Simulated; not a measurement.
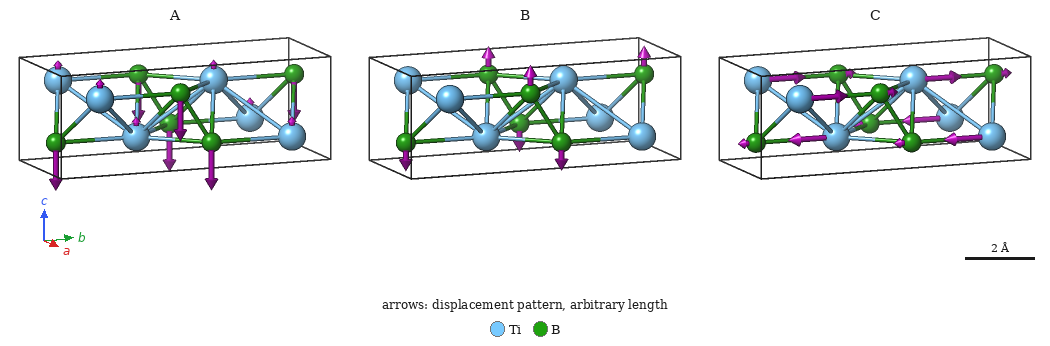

Modes of a crystal of TiB (a generated structure), space group Cmcm (No. 63), at the zone centre. Displacements are drawn as purple arrows; their common scale and sign are arbitrary. The picture is a ball-and-stick view of the conventional cell (2 times the calculation's cell), seen slightly off an axis. Lengths and directions refer to the drawn axes.

These are results of DFT PBE, scalar-relativistic, plane waves, PAW, not measurements.

The frequencies depend somewhat on the k-mesh and the smearing.

Give the symmetry species and the selection rules of each.

Answer. A is B₁u, infrared-active by symmetry (485 cm⁻¹). B is B₃g, Raman-active by symmetry (743 cm⁻¹). C is A_g, Raman-active by symmetry (317 cm⁻¹). The crystal has a centre of inversion, so no mode is both. In a metal the free carriers screen the infrared response.

Cost: the PBE phonon run behind this took 5.8 min (wall time) on one thread of Intel Xeon Platinum 8259CL (Skylake/Cascade Lake), with a peak memory of 2.2 GiB. The host was shared, and the program was a development build.
